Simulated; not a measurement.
# MgO (Periclase, Fm-3m) under uniaxial strain along [001]

Wanted: the shifts of the zone-centre modes of MgO (Periclase, Fm-3m) with strain.

Calculated with an electronic-structure code; DFT PBEsol, scalar-relativistic, plane waves, PAW; PAW set soft_1.

The database entry behind the starting cell differs from later determinations by our own check (about 0.1 % long), so it need not match the best structure at ambient conditions.

**1. Starting point**

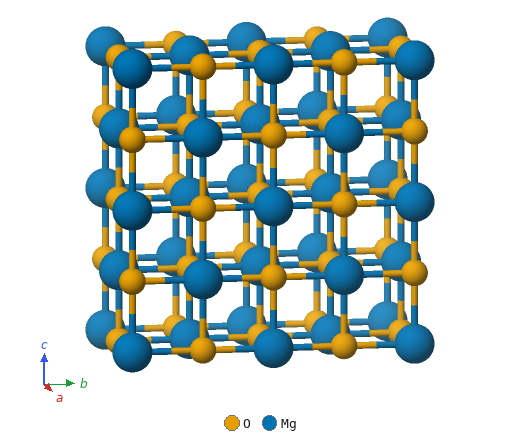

Start, viewed slightly off an axis; oxygen orange, magnesium blue. 1×2×2 cells are drawn. This picture shows the conventional cell, with its axes. Some periodic images of atoms are drawn too.

**2. Bringing the structure to rest**

Harmonic phonons are second derivatives at a point where the forces vanish, and they are wanted at zero stress, so atoms and cell are relaxed first.

Input file input.yaml:

```yaml
crystal:
  lattice:
    - [0.0, 2.1085, 2.1085]
    - [2.1085, 0.0, 2.1085]
    - [2.1085, 2.1085, 0.0]
  atoms:
    - { symbol: O, position: [0.5, 0.5, 0.5] }
    - { symbol: Mg, position: [0.0, 0.0, 0.0] }
kpoints:
  mp_grid: { grid: [10, 10, 10] }
hamiltonian:
  xc: pbesol
  pseudopotentials: { kind: paw, paw: { folder: soft_1 }, xc_functional: pbe }
scf:
  occupations: { method: gaussian, width: 0.02 }
output:
  forces: true
  stress: true
  eigenvalues: true
  write_density: true
  write_potential: true
  elf: true
  volumetric_format: npy
relax:
  adjacent_minimum: "off"
  f_tol: 0.005
  max_steps: 80
  cell: { stress_tol: 0.05 }
```

Command:

```sh
$ dft run input.yaml --threads 4 --pin off --max-ram 10240MiB --backend cpu --events-out ev --progress --plain --runs-dir out
```

Numbers of over 12 decimals in the logs are rounded to 6 here.

Output:

```text
Engine: dft, x86_64-unknown-linux-gnu
Pseudopotentials: kind: paw
Pseudopotential: O, paw, valence charge 6, recommended cutoff 420 eV (normal), soft_1/O.paw
Pseudopotential: Mg, paw, valence charge 10, recommended cutoff 420 eV (normal), soft_1/Mg.paw
Functional definition: PBEsol
  exchange = pbesol_x
  correlation = pbesol_c
Crystal: 2 atoms, lattice volume = 18.748 Å³
Basis set: ecut = 420 eV, 339 PW (Γ), exchange–correlation on 40×40×40 points (8 copies of the dense FFT grid, shifted against one another)
Bands: 12, of which v1, the nominal top of the filled ones, is band 8 counted from 1 (7 counted from 0)
Symmetry: 48 space group operations
Space group: Fm-3m (ITA 225), of the structure as read, at distance tolerance 2.7e-5 Å
k-points: 47 of 1000
Non-local potential: O, projectors of the file, l = 0: 2, l = 1: 2, l = 2: 1
Non-local potential: Mg, projectors of the file, l = 0: 3, l = 1: 2, l = 2: 1
PAW form: soft (Blöchl's): semilocal exchange-correlation on the pseudo side does not see the compensation charge
PAW frozen core: O, regenerated for the run's functional, and the local potential with it (the file was generated under x = pbe(κ = 0.804, μ = 0.219515), c = pbe(β = 0.066725))
PAW frozen core: Mg, regenerated for the run's functional, and the local potential with it (the file was generated under x = pbe(κ = 0.804, μ = 0.219515), c = pbe(β = 0.066725))
PAW one-centre angular grid: O, 110 points (default); XC on 64 Gauss nodes
PAW one-centre angular grid: Mg, 110 points (default); XC on 64 Gauss nodes
Initial density: superposition of atomic densities (chi_scale 0.1, normalization cell, long waves kept (reshape's long-wave potential 0.00 eV rms))
Initial wavefunctions: pseudopotential atomic-orbital guess
Functional: x = pbesol(κ = 0.804, μ = 0.123457), c = pbesol(β = 0.046)
SCF iter   1: F=—  HF=-2475.877999 eV  |F-HF|=—  |Δ(HF+E_count)|=         —  Δρ=7.13e-2  dr2=4.75e-1  ethr=3.10e-3  ⟨swp⟩=6.0  Hψ=3431  notcnv=0
preconditioner: auto → none  [insulator: Δε(μ)=4.249 eV  Ē_g=18.141 eV  σ=0.020 eV  W_gap=1.00  n_scr=8 (ndim 8)  ℏωp=24.3 eV  f_vac=0.000  D(μ)=0.00/eV (n_scr^D=0)  ε∞_Penn≈2.8]
SCF iter   2: F=—  HF=-2475.836635 eV  |F-HF|=—  |Δ(HF+E_count)|=   4.14e-2  Δρ=2.70e-2  dr2=7.78e-2  ethr=2.97e-3  ⟨swp⟩=2.7  Hψ=1238  notcnv=0
SCF iter   3: F=—  HF=-2475.871802 eV  |F-HF|=—  |Δ(HF+E_count)|=   3.52e-2  Δρ=5.01e-3  dr2=3.49e-3  ethr=4.86e-4  ⟨swp⟩=2.6  Hψ=1011  notcnv=0
SCF iter   4: F=—  HF=-2475.874229 eV  |F-HF|=—  |Δ(HF+E_count)|=   2.43e-3  Δρ=4.04e-4  dr2=1.94e-5  ethr=2.18e-5  ⟨swp⟩=2.2  Hψ=1068  notcnv=0
SCF iter   5: F=—  HF=-2475.874204 eV  |F-HF|=—  |Δ(HF+E_count)|=   2.52e-5  Δρ=9.90e-5  dr2=1.16e-6  ethr=1.21e-7  ⟨swp⟩=2.1  Hψ=936  notcnv=0
SCF iter   6: F=-2475.874204 eV  HF=-2475.874204 eV  |F-HF|=2.09e-9  |Δ(HF+E_count)|=   3.25e-7  Δρ=7.16e-6  dr2=2.28e-9  ethr=6.25e-10  ⟨swp⟩=9.6  Hψ=4101  notcnv=0
SCF 1 converged in 6 iterations: F = -2475.874204 eV  dr2 = 2.28e-9
  greatest PAW one-centre occupation: 1.000 electrons in one spin orbital (limit 2), on the Mg atom at site 1 (counted from 0), in its partial waves of l = 0
relax step   1: F+E_penalty+E_count = -2475.87420394 eV  Δ(F+E_penalty+E_count) = +0.000e0 eV  max|allowed force component| = 1.232e-29 eV/Å  Δτ_max = 0.0000 Å  P = -0.234 GPa  Ω = 18.748 Å³  (6 SCF iters, dr2 threshold 1.00e-7 eV, accepted)
Crystal: 2 atoms, lattice volume = 18.736 Å³
Initial density: handed on by an earlier stage of this run
Initial wavefunctions: those handed on with the density
iter 1 solved again at ethr=4.08e-9 eV; its pass at ethr=3.10e-3 eV (dr2=6.52e-7 eV) is discarded
SCF iter   1: F=—  HF=-2475.874266 eV  |F-HF|=—  |Δ(HF+E_count)|=         —  Δρ=6.86e-5  dr2=6.04e-7  ethr=4.08e-9  ⟨swp⟩=2.2  Hψ=3932  notcnv=0
preconditioner: auto → none  [insulator: Δε(μ)=4.613 eV  Ē_g=18.362 eV  σ=0.020 eV  W_gap=1.00  n_scr=8 (ndim 8)  ℏωp=24.3 eV  f_vac=0.000  D(μ)=0.00/eV (n_scr^D=0)  ε∞_Penn≈2.7]
iter 2 did not close the SCF: its close was put off for the readings that it lacked (scf_convergence_deferred on its scf_iter line)
SCF iter   2: F=-2475.874246 eV  HF=-2475.874246 eV  |F-HF|=2.07e-8  |Δ(HF+E_count)|=   1.93e-5  Δρ=2.33e-5  dr2=6.73e-8  ethr=3.78e-9  ⟨swp⟩=2.5  Hψ=799  notcnv=0
iter 3 did not close the SCF: its close was put off for the readings that it lacked (scf_convergence_deferred on its scf_iter line)
SCF iter   3: F=-2475.874246 eV  HF=-2475.874246 eV  |F-HF|=6.14e-10  |Δ(HF+E_count)|=   1.37e-9  Δρ=4.00e-6  dr2=1.64e-9  ethr=4.21e-10  ⟨swp⟩=2.1  Hψ=714  notcnv=0
iter 4 did not close the SCF: its close was put off for the readings that it lacked (scf_convergence_deferred on its scf_iter line)
SCF iter   4: F=-2475.874246 eV  HF=-2475.874246 eV  |F-HF|=6.82e-12  |Δ(HF+E_count)|=  8.29e-10  Δρ=3.47e-7  dr2=2.13e-11  ethr=1.03e-11  ⟨swp⟩=2.3  Hψ=748  notcnv=0
iter 5 did not close the SCF: its close was put off for the readings that it lacked (scf_convergence_deferred on its scf_iter line)
SCF iter   5: F=-2475.874246 eV  HF=-2475.874246 eV  |F-HF|=1.36e-12  |Δ(HF+E_count)|=  1.82e-12  Δρ=1.04e-7  dr2=6.24e-13  ethr=1.00e-12  ⟨swp⟩=1.0  Hψ=564  notcnv=0
SCF iter   6: F=-2475.874246 eV  HF=-2475.874246 eV  |F-HF|=0.00e0  |Δ(HF+E_count)|=  9.09e-13  Δρ=6.66e-9  dr2=3.26e-15  ethr=1.00e-12  ⟨swp⟩=3.6  Hψ=2133  notcnv=0
SCF 2 converged in 6 iterations: F = -2475.874246 eV  dr2 = 3.26e-15
relax step   2: F+E_penalty+E_count = -2475.87424650 eV  Δ(F+E_penalty+E_count) = -4.256e-5 eV  max|allowed force component| = 3.813e-30 eV/Å  Δτ_max = 0.0000 Å  P = -0.133 GPa  Ω = 18.736 Å³  energy of the carried Pulay correction = +2.916e-5 eV  (6 SCF iters, dr2 threshold 1.37e-7 eV, accepted)
Crystal: 2 atoms, lattice volume = 18.721 Å³
iter 1 solved again at ethr=6.92e-9 eV; its pass at ethr=3.10e-3 eV (dr2=1.11e-6 eV) is discarded
SCF iter   1: F=—  HF=-2475.874311 eV  |F-HF|=—  |Δ(HF+E_count)|=         —  Δρ=8.79e-5  dr2=1.05e-6  ethr=6.92e-9  ⟨swp⟩=2.2  Hψ=3933  notcnv=0
preconditioner: auto → none  [insulator: Δε(μ)=4.621 eV  Ē_g=18.371 eV  σ=0.020 eV  W_gap=1.00  n_scr=8 (ndim 8)  ℏωp=24.3 eV  f_vac=0.000  D(μ)=0.00/eV (n_scr^D=0)  ε∞_Penn≈2.7]
SCF iter   2: F=—  HF=-2475.874291 eV  |F-HF|=—  |Δ(HF+E_count)|=   1.95e-5  Δρ=2.94e-5  dr2=1.19e-7  ethr=6.53e-9  ⟨swp⟩=2.7  Hψ=850  notcnv=0
iter 3 did not close the SCF: its close was put off for the readings that it lacked (scf_convergence_deferred on its scf_iter line)
SCF iter   3: F=-2475.874291 eV  HF=-2475.874291 eV  |F-HF|=9.40e-10  |Δ(HF+E_count)|=  6.36e-10  Δρ=5.41e-6  dr2=3.07e-9  ethr=7.43e-10  ⟨swp⟩=2.1  Hψ=704  notcnv=0
iter 4 did not close the SCF: its close was put off for the readings that it lacked (scf_convergence_deferred on its scf_iter line)
SCF iter   4: F=-2475.874291 eV  HF=-2475.874291 eV  |F-HF|=2.73e-12  |Δ(HF+E_count)|=   1.41e-9  Δρ=3.91e-7  dr2=2.02e-11  ethr=1.92e-11  ⟨swp⟩=2.3  Hψ=720  notcnv=0
iter 5 did not close the SCF: its close was put off for the readings that it lacked (scf_convergence_deferred on its scf_iter line)
SCF iter   5: F=-2475.874291 eV  HF=-2475.874291 eV  |F-HF|=4.55e-13  |Δ(HF+E_count)|=  4.09e-12  Δρ=3.79e-8  dr2=1.33e-13  ethr=1.00e-12  ⟨swp⟩=1.1  Hψ=568  notcnv=0
SCF iter   6: F=-2475.874291 eV  HF=-2475.874291 eV  |F-HF|=4.55e-13  |Δ(HF+E_count)|=  4.55e-13  Δρ=1.31e-8  dr2=1.42e-14  ethr=1.00e-12  ⟨swp⟩=3.5  Hψ=2109  notcnv=0
SCF 3 converged in 6 iterations: F = -2475.874291 eV  dr2 = 1.42e-14
relax step   3: F+E_penalty+E_count = -2475.87429139 eV  Δ(F+E_penalty+E_count) = -4.489e-5 eV  max|allowed force component| = 6.492e-30 eV/Å  Δτ_max = 0.0000 Å  P = +0.000 GPa  Ω = 18.721 Å³  energy of the carried Pulay correction = +6.765e-5 eV  (6 SCF iters, accepted)
Initial wavefunctions: pseudopotential atomic-orbital guess (no wavefunctions were taken with the density)
iter 1 solved again at ethr=1.16e-7 eV; its pass at ethr=3.10e-3 eV (dr2=1.86e-5 eV) is discarded
SCF iter   1: F=—  HF=-2475.874221 eV  |F-HF|=—  |Δ(HF+E_count)|=         —  Δρ=1.36e-5  dr2=4.84e-9  ethr=1.16e-7  ⟨swp⟩=3.4  Hψ=5121  notcnv=0
eigensolver tolerance schedule: the retry pair's looser diagonalisation over-reported the residual by 3833.60 of it (diagonalisation noise at 0.17 of the residual, at the tolerance the schedule requests for it); recorded, not acted on — ethr = c·dr2/N_el stays at c = 1.0e-1
preconditioner: auto → none  [insulator: Δε(μ)=4.620 eV  Ē_g=18.371 eV  σ=0.020 eV  W_gap=1.00  n_scr=8 (ndim 8)  ℏωp=24.3 eV  f_vac=0.000  D(μ)=0.00/eV (n_scr^D=0)  ε∞_Penn≈2.7]
SCF iter   2: F=—  HF=-2475.874201 eV  |F-HF|=—  |Δ(HF+E_count)|=   1.98e-5  Δρ=6.46e-6  dr2=9.36e-10  ethr=3.02e-11  ⟨swp⟩=2.8  Hψ=1078  notcnv=0
SCF iter   3: F=—  HF=-2475.874201 eV  |F-HF|=—  |Δ(HF+E_count)|=   1.68e-9  Δρ=9.83e-7  dr2=2.42e-11  ethr=5.85e-12  ⟨swp⟩=2.0  Hψ=752  notcnv=0
iter 4 did not close the SCF: its close was put off for the readings that it lacked (scf_convergence_deferred on its scf_iter line)
SCF iter   4: F=-2475.874201 eV  HF=-2475.874201 eV  |F-HF|=2.27e-12  |Δ(HF+E_count)|=  4.23e-11  Δρ=1.27e-7  dr2=4.47e-13  ethr=1.00e-12  ⟨swp⟩=1.6  Hψ=642  notcnv=0
iter 5 did not close the SCF: its close was put off for the readings that it lacked (scf_convergence_deferred on its scf_iter line)
SCF iter   5: F=-2475.874201 eV  HF=-2475.874201 eV  |F-HF|=0.00e0  |Δ(HF+E_count)|=  1.36e-12  Δρ=4.64e-8  dr2=6.64e-14  ethr=1.00e-12  ⟨swp⟩=1.0  Hψ=564  notcnv=0
iter 6 did not close the SCF: its close was put off for the readings that it lacked (scf_convergence_deferred on its scf_iter line)
SCF iter   6: F=-2475.874201 eV  HF=-2475.874201 eV  |F-HF|=0.00e0  |Δ(HF+E_count)|=    0.00e0  Δρ=5.05e-9  dr2=1.54e-15  ethr=1.00e-12  ⟨swp⟩=1.0  Hψ=564  notcnv=0
iter 7 did not close the SCF: its close was put off for the readings that it lacked (scf_convergence_deferred on its scf_iter line)
SCF iter   7: F=-2475.874201 eV  HF=-2475.874201 eV  |F-HF|=0.00e0  |Δ(HF+E_count)|=  9.09e-13  Δρ=2.59e-10  dr2=4.73e-18  ethr=1.00e-12  ⟨swp⟩=1.0  Hψ=564  notcnv=0
SCF iter   8: F=-2475.874201 eV  HF=-2475.874201 eV  |F-HF|=0.00e0  |Δ(HF+E_count)|=    0.00e0  Δρ=3.34e-10  dr2=7.02e-18  ethr=1.00e-12  ⟨swp⟩=2.0  Hψ=1560  notcnv=0
SCF 4 converged in 8 iterations: F = -2475.874201 eV  dr2 = 7.02e-18
relax step   4: F+E_penalty+E_count = -2475.87420073 eV  Δ(F+E_penalty+E_count) = +9.065e-5 eV  max|allowed force component| = 6.451e-30 eV/Å  Δτ_max = 0.0000 Å  P = -0.008 GPa  Ω = 18.721 Å³  stress off target by 8.06e-3 GPa  SCF on the basis re-selected at this cell (its energy is not comparable with the rows above)  (8 SCF iters)
basis re-selected at this cell: Δ(F+E_penalty+E_count) = +9.065e-5 eV, ΔP = -0.008 GPa vs the last step (what re-selecting the basis moved, of the pressure what is left beyond the Pulay correction that the steps carried, after the strain that the cell walked since its last selection, with what the two solves' SCF thresholds leave and, on support functions, any second-order correction that the steps lacked; it is no m [...]
SCF converged after 8 iterations
Free energy (F): -2475.874201 eV
Harris-Foulkes:  -2475.874201 eV  (|F-HF|=0.00e0)
Internal energy: -2475.874201 eV  (E = F + TS)
E sigma→0 (E₀):  -2475.874201 eV
Fermi energy:    10.218994 eV
--- Per-component energies (eV) ---
  E_band       = -293.710498
  E_kinetic    = 242.684174
  E_local      = -1692.758962  (includes V_loc(G=0)·N_el)
  E_nonlocal   = 247.638913
  E_hartree    = 560.583728
  E_xc         = -99.357432
  E_vxc        = -127.982448  (∫ρ·V_xc dr)
  E_paw        = -446.281283  (= ΣΔE_a)
  E_vpaw       = -84.460363  (= ΣTr[D̂ρ^β])
  E_aug_tail   = 0.000732  (compensation charges beyond the density's cutoff)
  E_ewald      = -1288.478221
  E_core_change = 0.094150  (= ΣΔE_core)
  E_smearing   = -0.000000  (= −TS)
  E_closure    = -0.000000  (closes the sum)
  Σ components = -2475.874201   (vs F -2475.874201, Δ=0.00e0)
--- Forces (eV/Å), atoms counted from 1 ---
  atom   1  O      0.00000000    -0.00000000    -0.00000000
  atom   2  Mg    -0.00000000     0.00000000     0.00000000
  max |Σ_I F_I| component: 1.23e-29 eV/Å
--- Stress (GPa, compression-positive) ---
       -0.008064      -0.000000      -0.000000
       -0.000000      -0.008064      -0.000000
       -0.000000      -0.000000      -0.008064
  P = ⅓ Tr σ = -0.0081 GPa (-0.081 kbar)
--- Band table (eV; the first three rows and the last of 47) ---
  k-point 0: bands = [... 4 lower, -9.2709, 7.9088, 7.9088, 7.9088, 12.5291, 23.5484, 23.5484, 23.5484]
  k-point 1: bands = [... 4 lower, -9.1599, 7.2477, 7.8411, 7.8411, 13.1625, 22.2774, 23.7860, 23.7860]
  k-point 2: bands = [... 4 lower, -8.8550, 5.9154, 7.6697, 7.6697, 14.3548, 20.7658, 24.2699, 24.2699]
  k-point 46: bands = [... 4 lower, -7.6442, 4.5521, 5.3632, 6.1644, 18.7521, 19.6342, 19.9395, 23.6952]
--- Relaxed structure (3 steps of the walk, 3 accepted, 1 SCFs on fresh bases) ---
  F+E_penalty+E_count = -2475.87420073 eV   max|allowed force component| = 6.451e-30 eV/Å   (the final SCF, on the basis selected at the relaxed cell)
  cell:  # Å, volume = 18.7207 Å³
    - [0, 2.107483, 2.107483]
    - [2.107483, 0, 2.107483]
    - [2.107483, 2.107483, 0]
  atoms:
    - { symbol: O, position: [0.5, 0.5, 0.5] }
    - { symbol: Mg, position: [0, 0, 0] }
```

Run time: 14 s. Hardware: 4 threads of Intel Xeon at 2.50GHz (Skylake/Cascade Lake), shared host; peak memory 0.3 GiB; 11 s of CPU time.

Little changed from the start: no atom moved by 0.005 Å and no cell edge by 0.1 %.

This step gave:

| Quantity | Value |
| --- | --- |
| pressure | -0.008064 GPa |
| gap on the k-mesh | 4.620 eV |
| volume per atom | 9.360 Å³ |

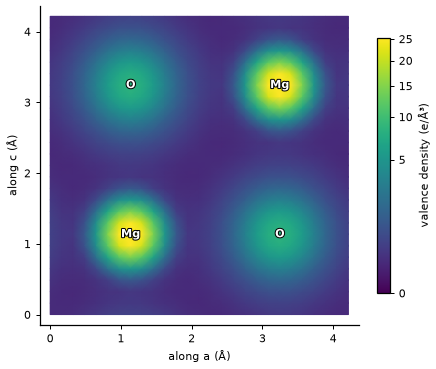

Valence density in the ac plane of the conventional cell at fractional y = 0.000, with atoms of O and Mg within 0.2 Å of it. It is the smooth field of the valence electrons, not physical close to the nuclei. The map starts off the cell's origin, so that atoms lie inside it. The colour scale is stretched toward low values.

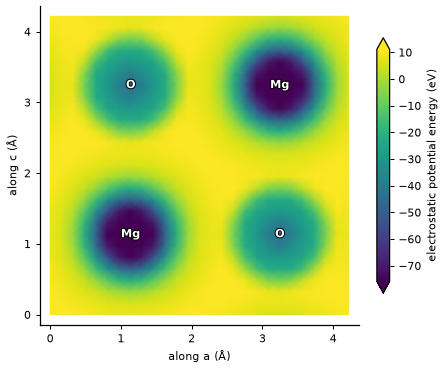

Electrostatic potential energy in the ac plane of the conventional cell at fractional y = 0.000, with atoms of O and Mg within 0.2 Å of it. With pseudopotentials it is smooth inside the atoms' cores, unlike the true potential. The map starts off the cell's origin, so that atoms lie inside it.

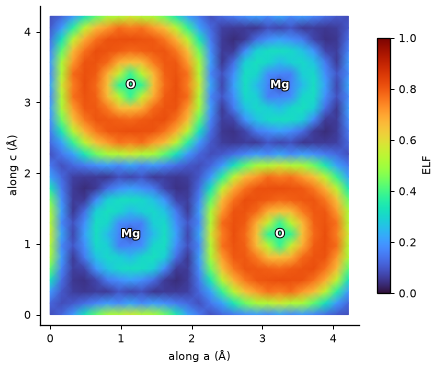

ELF in the ac plane of the conventional cell at fractional y = 0.000, with atoms of O and Mg within 0.2 Å of it. It is the smooth field of the valence electrons, not physical close to the nuclei. The map starts off the cell's origin, so that atoms lie inside it.

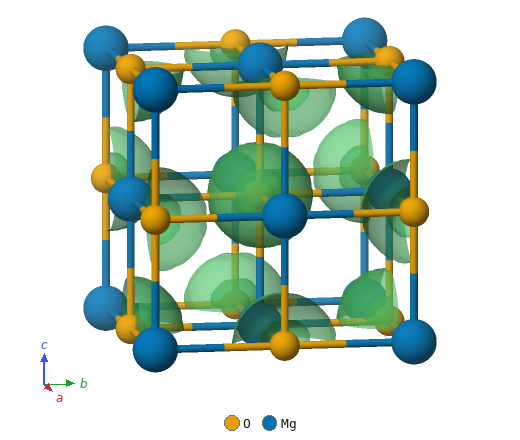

Surface of ELF = 0.74.

In this step the volume went from 9.37 to 9.36 Å³/atom.

**3. Tight relaxation**

Phonons need small forces and stress, so the relaxation is finished with tight tolerances on 12×12×12 k points.

Input file input.yaml:

```yaml
crystal:
  lattice:
    - [0.0, 2.1074832141, 2.1074832141]
    - [2.1074832141, 0.0, 2.1074832141]
    - [2.1074832141, 2.1074832141, 0.0]
  atoms:
    - { symbol: O, position: [0.5, 0.5, 0.5] }
    - { symbol: Mg, position: [0.0, 0.0, 0.0] }
kpoints:
  mp_grid: { grid: [12, 12, 12] }
hamiltonian:
  xc: pbesol
  pseudopotentials: { kind: paw, paw: { folder: soft_1 }, xc_functional: pbe }
scf:
  occupations: { method: fixed }
output:
  forces: true
  stress: true
  eigenvalues: true
relax:
  adjacent_minimum: "off"
  f_tol: 0.001
  max_steps: 60
  cell: { stress_tol: 0.01 }
```

Output:

```text
[...]
Crystal: 2 atoms, lattice volume = 18.721 Å³
Basis set: ecut = 420 eV, 339 PW (Γ), exchange–correlation on 40×40×40 points (8 copies of the dense FFT grid, shifted against one another)
Bands: 12, of which v1, the nominal top of the filled ones, is band 8 counted from 1 (7 counted from 0)
Symmetry: 48 space group operations
[...]
k-points: 72 of 1728
[...]
k-point 71: bands = [... 4 lower, -7.6378, 4.9361, 4.9361, 6.1251, 19.3973, 19.3973, 19.9585, 23.2874]
--- Relaxed structure (1 steps of the walk, 1 accepted, 1 SCFs on fresh bases) ---
[...]
cell:  # Å, volume = 18.7207 Å³
    - [0.0, 2.1074832141, 2.1074832141]
    - [2.1074832141, 0.0, 2.1074832141]
    - [2.1074832141, 2.1074832141, 0.0]
  atoms:
    - { symbol: O, position: [0.5, 0.5, 0.5] }
    - { symbol: Mg, position: [0.0, 0.0, 0.0] }
[key lines of the parts left out:]
SCF converged after 6 iterations
Free energy (F): -2475.874240 eV
Fermi energy:    7.908775 eV
P = ⅓ Tr σ = -0.0054 GPa (-0.054 kbar)
```

Run time: 9 s. Hardware: 4 threads; peak memory 0.3 GiB; 7.4 s of CPU time.

Little changed from the start: no atom moved by 0.005 Å and no cell edge by 0.1 %.

This step gave:

| Item | Value |
| --- | --- |
| pressure | -0.005361 GPa |

The forces vanish by symmetry and the pressure is -0.005 GPa, within the tolerances set. The cell now holds 9.36 Å³/atom.

(Part 1 of 3 ends here.)

[Logs are printed without paths, hosts, clocks, repeated set-up lines and the standing remarks that a program may print on its own settings, such as how far it seeks lower states.]

[Hosts, paths, dates, database ids (printed as entryN), source tags and the programs' standing remarks are cut or masked in the printed files.]
